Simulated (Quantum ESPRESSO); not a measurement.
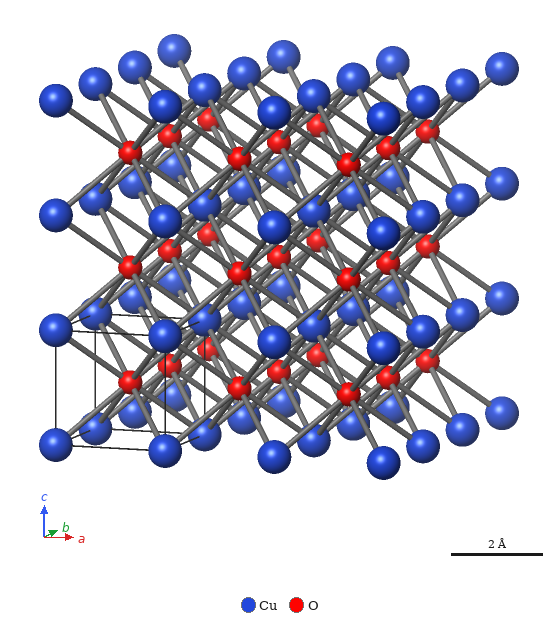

*The input geometry (ball-and-stick view of the cell of the calculation, repeated 3 × 3 × 3, seen slightly off an axis).*

Near neighbours in the crystal (not all of them lie inside the picture): Cu has 8 O at 2.21 Å; O has 8 Cu at 2.21 Å.

## Projected density-of-states run, with input and output: CuO (part 1 of 3)

CuO (2 atoms in the cell), computed with Kohn-Sham DFT of a periodic cell, LDA, DFT+U, GBRV 1.5 LDA, spin-polarised (Quantum ESPRESSO 7.5).

The structure was built on a prototype by a generator; it need not be a known phase.

## The program's output
```
This program is part of the open-source Quantum ESPRESSO suite
     for quantum simulation of materials; please cite
         "P. Giannozzi et al., J. Phys.:Condens. Matter 21 395502 (2009);
         "P. Giannozzi et al., J. Phys.:Condens. Matter 29 465901 (2017);
         "P. Giannozzi et al., J. Chem. Phys. 152 154105 (2020);
          URL
     in publications or presentations arising from this work. More details at

     Message from routine  set_nelup_neldw :
     BEWARE: non-integer number of up and down electrons!

     G-vector sticks info
     --------------------
     sticks:   dense  smooth     PW     G-vecs:    dense   smooth      PW
     Sum         673     341    101                13037     4625     751

     Using Slab Decomposition

     bravais-lattice index     =            0
     lattice parameter (alat)  =       4.8236  a.u.
     unit-cell volume          =     112.2328 (a.u.)^3
     number of atoms/cell      =            2
     number of atomic types    =            2
     number of electrons       =        25.00 (up:  12.50, down:  12.50)
     number of Kohn-Sham states=           22
     kinetic-energy cutoff     =      45.0000  Ry
     charge density cutoff     =     360.0000  Ry
     scf convergence threshold =      5.0E-07
     mixing beta               =       0.3000
     number of iterations used =           12  plain     mixing
     Exchange-correlation= SLA  PZ   NOGX NOGC
                           (   1   1   0   0   0   0   0)
     Hubbard projectors: ortho-atomic
     Hubbard parameters of DFT+U (Dudarev formulation) in eV:
     U(Cu-3d) =  4.0000

     Internal variables: lda_plus_u =T, lda_plus_u_kind = 0

     Internal variables: orbital_resolved =F, hub_pot_fix =F, apply_U = F

     celldm(1)=   4.823622  celldm(2)=   0.000000  celldm(3)=   0.000000
     celldm(4)=   0.000000  celldm(5)=   0.000000  celldm(6)=   0.000000

     crystal axes: (cart. coord. in units of alat)
               a(1) = (   1.000000   0.000000   0.000000 )
               a(2) = (   0.000000   1.000000   0.000000 )
               a(3) = (   0.000000   0.000000   1.000000 )

     reciprocal axes: (cart. coord. in units 2 pi/alat)
               b(1) = (  1.000000  0.000000  0.000000 )
               b(2) = (  0.000000  1.000000  0.000000 )
               b(3) = (  0.000000  0.000000  1.000000 )

     PseudoPot. # 1 for Cu read from file:
     cu_lda_v1.2.uspp.F.UPF
     Pseudo is Ultrasoft + core correction, Zval = 19.0
     Generated by new atomic code, or converted to UPF format
     Using radial grid of  867 points,  6 beta functions with:
                l(1) =   0
                l(2) =   0
                l(3) =   1
                l(4) =   1
                l(5) =   2
                l(6) =   2
     Q(r) pseudized with  8 coefficients,  rinner =    1.150   1.150   1.150
                                                       1.150   1.150

     PseudoPot. # 2 for O  read from file:
     o_lda_v1.2.uspp.F.UPF
     Pseudo is Ultrasoft + core correction, Zval =  6.0
     Generated by new atomic code, or converted to UPF format
     Using radial grid of  737 points,  5 beta functions with:
                l(1) =   0
                l(2) =   0
                l(3) =   1
                l(4) =   1
                l(5) =   2
     Q(r) pseudized with  8 coefficients,  rinner =    0.900   0.900   0.900
                                                       0.900   0.900

     atomic species   valence    mass     pseudopotential
     Cu               19.00    63.54600     Cu( 1.00)
     O                 6.00    15.99900     O ( 1.00)

     Starting magnetic structure
     atomic species   magnetization
     Cu              0.000
     O               0.000

     No symmetry found

   Cartesian axes

     site n.     atom                  positions (alat units)
         1        Cu     tau(   1) = (   0.0000000   0.0000000   0.0000000  )
         2        O      tau(   2) = (   0.5000000   0.5000000   0.5000000  )

     number of k points=    14  Gaussian smearing, width (Ry)=  0.0037
                       cart. coord. in units 2pi/alat
        k(    1) = (   0.0000000   0.0000000   0.0000000), wk =   0.0370370
        k(    2) = (   0.0000000   0.0000000   0.3333333), wk =   0.0740741
        k(    3) = (   0.0000000   0.3333333   0.0000000), wk =   0.0740741
        k(    4) = (   0.0000000   0.3333333   0.3333333), wk =   0.0740741
        k(    5) = (   0.0000000   0.3333333  -0.3333333), wk =   0.0740741
        k(    6) = (   0.3333333   0.0000000   0.0000000), wk =   0.0740741
        k(    7) = (   0.3333333   0.0000000   0.3333333), wk =   0.0740741
        k(    8) = (   0.3333333   0.0000000  -0.3333333), wk =   0.0740741
        k(    9) = (   0.3333333   0.3333333   0.0000000), wk =   0.0740741
        k(   10) = (   0.3333333   0.3333333   0.3333333), wk =   0.0740741
        k(   11) = (   0.3333333   0.3333333  -0.3333333), wk =   0.0740741
        k(   12) = (   0.3333333  -0.3333333   0.0000000), wk =   0.0740741
        k(   13) = (   0.3333333  -0.3333333   0.3333333), wk =   0.0740741
        k(   14) = (   0.3333333  -0.3333333  -0.3333333), wk =   0.0740741

     Dense  grid:    13037 G-vectors     FFT dimensions: (  30,  30,  30)

     Smooth grid:     4625 G-vectors     FFT dimensions: (  24,  24,  24)

     Check: negative core charge=   -0.000003
     Generating pointlists ...
     new r_m :   0.3572 (alat units)  1.7232 (a.u.) for type    1
     new r_m :   0.3572 (alat units)  1.7232 (a.u.) for type    2

     The initial density is read from file :
     ./tmp/pwscf.save/charge-density

     Number of Hubbard iterations with fixed ns =  8

     STARTING HUBBARD OCCUPATIONS:

     =================== HUBBARD OCCUPATIONS ===================
     ------------------------ ATOM    1 ------------------------
     Tr[ns(  1)] (up, down, total) =   4.50000  4.50000  9.00000
     Atomic magnetic moment for atom   1 =   0.00000
     SPIN  1
     eigenvalues:
       0.500  1.000  1.000  1.000  1.000
     eigenvectors (columns):
       0.000  0.000  0.000  0.000  1.000
       0.000  1.000  0.000  0.000  0.000
       0.000  0.000  1.000  0.000  0.000
       0.000  0.000  0.000  1.000  0.000
       1.000  0.000  0.000  0.000  0.000
     occupation matrix ns (before diag.):
       1.000  0.000  0.000  0.000  0.000
       0.000  1.000  0.000  0.000  0.000
       0.000  0.000  1.000  0.000  0.000
       0.000  0.000  0.000  1.000  0.000
       0.000  0.000  0.000  0.000  0.500
     SPIN  2
     eigenvalues:
       0.500  1.000  1.000  1.000  1.000
     eigenvectors (columns):
       0.000  0.000  0.000  0.000  1.000
       0.000  1.000  0.000  0.000  0.000
       0.000  0.000  1.000  0.000  0.000
       0.000  0.000  0.000  1.000  0.000
       1.000  0.000  0.000  0.000  0.000
     occupation matrix ns (before diag.):
       1.000  0.000  0.000  0.000  0.000
       0.000  1.000  0.000  0.000  0.000
       0.000  0.000  1.000  0.000  0.000
       0.000  0.000  0.000  1.000  0.000
       0.000  0.000  0.000  0.000  0.500

     Number of occupied Hubbard levels =    9.0000

     Atomic wfc used for Hubbard projectors are orthogonalized

     Starting wfcs are   17 randomized atomic wfcs +    5 random wfcs

     Self-consistent Calculation

     iteration #  1     ecut=    45.00 Ry     beta= 0.30
     Davidson diagonalization with overlap
     c_bands:  2 eigenvalues not converged
     ethr =  1.00E-05,  avg # of iterations = 11.1

     =================== HUBBARD OCCUPATIONS ===================
     ------------------------ ATOM    1 ------------------------
     Tr[ns(  1)] (up, down, total) =   4.94540  4.94541  9.89081
     Atomic magnetic moment for atom   1 =  -0.00000
     SPIN  1
     eigenvalues:
       0.988  0.989  0.989  0.990  0.990
     eigenvectors (columns):
       0.000  0.000  0.000  0.640  0.768
       0.001 -0.640  0.768 -0.000  0.000
      -0.001  0.768  0.640 -0.001  0.000
       0.000 -0.000 -0.001 -0.768  0.640
       1.000  0.002  0.000 -0.000 -0.000
     occupation matrix ns (before diag.):
       0.990 -0.000 -0.000  0.000 -0.000
      -0.000  0.989  0.000  0.000 -0.000
      -0.000  0.000  0.989  0.000  0.000
       0.000  0.000  0.000  0.990 -0.000
      -0.000 -0.000  0.000 -0.000  0.988
     SPIN  2
     eigenvalues:
       0.988  0.989  0.989  0.990  0.990
     eigenvectors (columns):
      -0.000  0.000  0.000  0.478 -0.878
       0.000 -0.594 -0.804  0.001  0.000
      -0.002 -0.804  0.594 -0.000 -0.000
      -0.000  0.000  0.001  0.878  0.478
       1.000 -0.001  0.001  0.000 -0.000
     occupation matrix ns (before diag.):
       0.990  0.000 -0.000 -0.000  0.000
       0.000  0.989 -0.000  0.000 -0.000
      -0.000 -0.000  0.989 -0.000  0.000
      -0.000  0.000 -0.000  0.990  0.000
       0.000 -0.000  0.000  0.000  0.988

     Number of occupied Hubbard levels =    9.8908

     RESET ns to initial values (iter <= mixing_fixed_ns)

     total energy              =    -433.31782232 Ry
     estimated scf accuracy    <      13.94457144 Ry

     total magnetization       =     0.00 Bohr mag/cell
     absolute magnetization    =     0.00 Bohr mag/cell

     iteration #  2     ecut=    45.00 Ry     beta= 0.30
     Davidson diagonalization with overlap
     ethr =  1.00E-02,  avg # of iterations =  2.0

     RESET ns to initial values (iter <= mixing_fixed_ns)

     total energy              =    -435.48371147 Ry
     estimated scf accuracy    <       0.33632707 Ry

     total magnetization       =     0.00 Bohr mag/cell
     absolute magnetization    =     0.00 Bohr mag/cell

     iteration #  3     ecut=    45.00 Ry     beta= 0.30
     Davidson diagonalization with overlap
     ethr =  1.35E-03,  avg # of iterations =  1.4

     RESET ns to initial values (iter <= mixing_fixed_ns)

     total energy              =    -435.47257632 Ry
     estimated scf accuracy    <       0.23825025 Ry

     total magnetization       =     0.00 Bohr mag/cell
     absolute magnetization    =     0.00 Bohr mag/cell

     iteration #  4     ecut=    45.00 Ry     beta= 0.30
     Davidson diagonalization with overlap
     ethr =  9.53E-04,  avg # of iterations =  1.5

     RESET ns to initial values (iter <= mixing_fixed_ns)

     total energy              =    -435.49775568 Ry
     estimated scf accuracy    <       0.25356095 Ry

     total magnetization       =     0.00 Bohr mag/cell
     absolute magnetization    =     0.00 Bohr mag/cell

     iteration #  5     ecut=    45.00 Ry     beta= 0.30
     Davidson diagonalization with overlap
     ethr =  9.53E-04,  avg # of iterations =  1.0

     RESET ns to initial values (iter <= mixing_fixed_ns)

     total energy              =    -435.53463436 Ry
     estimated scf accuracy    <       0.10194121 Ry

     total magnetization       =    -0.00 Bohr mag/cell
     absolute magnetization    =     0.00 Bohr mag/cell

     iteration #  6     ecut=    45.00 Ry     beta= 0.30
     Davidson diagonalization with overlap
     ethr =  4.08E-04,  avg # of iterations =  1.0

     RESET ns to initial values (iter <= mixing_fixed_ns)

     total energy              =    -435.53972394 Ry
     estimated scf accuracy    <       0.00363568 Ry

     total magnetization       =     0.00 Bohr mag/cell
     absolute magnetization    =     0.00 Bohr mag/cell

     iteration #  7     ecut=    45.00 Ry     beta= 0.30
     Davidson diagonalization with overlap
     ethr =  1.45E-05,  avg # of iterations =  1.4

     RESET ns to initial values (iter <= mixing_fixed_ns)

     total energy              =    -435.53970820 Ry
     estimated scf accuracy    <       0.00339375 Ry

     total magnetization       =    -0.00 Bohr mag/cell
     absolute magnetization    =     0.00 Bohr mag/cell

     iteration #  8     ecut=    45.00 Ry     beta= 0.30
     Davidson diagonalization with overlap
     ethr =  1.36E-05,  avg # of iterations =  1.0

     RESET ns to initial values (iter <= mixing_fixed_ns)

     total energy              =    -435.54029065 Ry
     estimated scf accuracy    <       0.00059429 Ry

     total magnetization       =    -0.00 Bohr mag/cell
     absolute magnetization    =     0.00 Bohr mag/cell

     iteration #  9     ecut=    45.00 Ry     beta= 0.30
     Davidson diagonalization with overlap
     ethr =  2.38E-06,  avg # of iterations =  1.0

     total energy              =    -435.54035506 Ry
     estimated scf accuracy    <       0.02584310 Ry

     total magnetization       =     0.00 Bohr mag/cell
     absolute magnetization    =     0.00 Bohr mag/cell

     iteration # 10     ecut=    45.00 Ry     beta= 0.30
     Davidson diagonalization with overlap
     ethr =  2.38E-06,  avg # of iterations =  1.0

     total energy              =    -435.54032245 Ry
     estimated scf accuracy    <       0.02583381 Ry

     total magnetization       =     0.00 Bohr mag/cell
     absolute magnetization    =     0.00 Bohr mag/cell

     iteration # 11     ecut=    45.00 Ry     beta= 0.30
     Davidson diagonalization with overlap
     ethr =  2.38E-06,  avg # of iterations =  1.0

     total energy              =    -435.54032437 Ry
     estimated scf accuracy    <       0.02562946 Ry

     total magnetization       =     0.00 Bohr mag/cell
     absolute magnetization    =     0.00 Bohr mag/cell

     iteration # 12     ecut=    45.00 Ry     beta= 0.30
     Davidson diagonalization with overlap
     ethr =  2.38E-06,  avg # of iterations =  1.0

     total energy              =    -435.54032434 Ry
     estimated scf accuracy    <       0.02563060 Ry

     total magnetization       =    -0.00 Bohr mag/cell
     absolute magnetization    =     0.00 Bohr mag/cell

     iteration # 13     ecut=    45.00 Ry     beta= 0.30
     Davidson diagonalization with overlap
     ethr =  2.38E-06,  avg # of iterations =  1.2

     total energy              =    -435.54033403 Ry
     estimated scf accuracy    <       0.02562683 Ry

     total magnetization       =     0.00 Bohr mag/cell
     absolute magnetization    =     0.00 Bohr mag/cell

     iteration # 14     ecut=    45.00 Ry     beta= 0.30
     Davidson diagonalization with overlap
     ethr =  2.38E-06,  avg # of iterations =  1.0

     total energy              =    -435.54037201 Ry
     estimated scf accuracy    <       0.02567732 Ry

     total magnetization       =    -0.00 Bohr mag/cell
     absolute magnetization    =     0.00 Bohr mag/cell

     iteration # 15     ecut=    45.00 Ry     beta= 0.30
     Davidson diagonalization with overlap
     ethr =  2.38E-06,  avg # of iterations =  1.0

     total energy              =    -435.54046037 Ry
     estimated scf accuracy    <       0.02596320 Ry

     total magnetization       =     0.00 Bohr mag/cell
     absolute magnetization    =     0.00 Bohr mag/cell

     iteration # 16     ecut=    45.00 Ry     beta= 0.30
     Davidson diagonalization with overlap
     ethr =  2.38E-06,  avg # of iterations =  2.2

     total energy              =    -435.54129670 Ry
     estimated scf accuracy    <       0.03200774 Ry

     total magnetization       =     0.00 Bohr mag/cell
     absolute magnetization    =     0.00 Bohr mag/cell

     iteration # 17     ecut=    45.00 Ry     beta= 0.30
     Davidson diagonalization with overlap
     ethr =  2.38E-06,  avg # of iterations =  1.0

     total energy              =    -435.54105010 Ry
     estimated scf accuracy    <       0.02981837 Ry

     total magnetization       =     0.00 Bohr mag/cell
     absolute magnetization    =     0.00 Bohr mag/cell

     iteration # 18     ecut=    45.00 Ry     beta= 0.30
     Davidson diagonalization with overlap
     ethr =  2.38E-06,  avg # of iterations =  1.0

     total energy              =    -435.54165588 Ry
     estimated scf accuracy    <       0.02764299 Ry

     total magnetization       =     0.00 Bohr mag/cell
     absolute magnetization    =     0.00 Bohr mag/cell

     iteration # 19     ecut=    45.00 Ry     beta= 0.30
     Davidson diagonalization with overlap
     ethr =  2.38E-06,  avg # of iterations =  1.0

     total energy              =    -435.53864161 Ry
     estimated scf accuracy    <       0.02941147 Ry

     total magnetization       =     0.00 Bohr mag/cell
     absolute magnetization    =     0.00 Bohr mag/cell

     iteration # 20     ecut=    45.00 Ry     beta= 0.30
     Davidson diagonalization with overlap
     ethr =  2.38E-06,  avg # of iterations =  2.7

     total energy              =    -435.54036501 Ry
     estimated scf accuracy    <       0.03077492 Ry

     total magnetization       =    -0.00 Bohr mag/cell
     absolute magnetization    =     0.00 Bohr mag/cell

     iteration # 21     ecut=    45.00 Ry     beta= 0.30
     Davidson diagonalization with overlap
     ethr =  2.38E-06,  avg # of iterations =  1.7

     negative rho (up, down):  2.484E-02 2.554E-02
```

The Quantum ESPRESSO run behind this (2 atoms in its input) took 56 s of wall time on one thread of Arm Neoverse V1. The host was shared, so the time is rough.
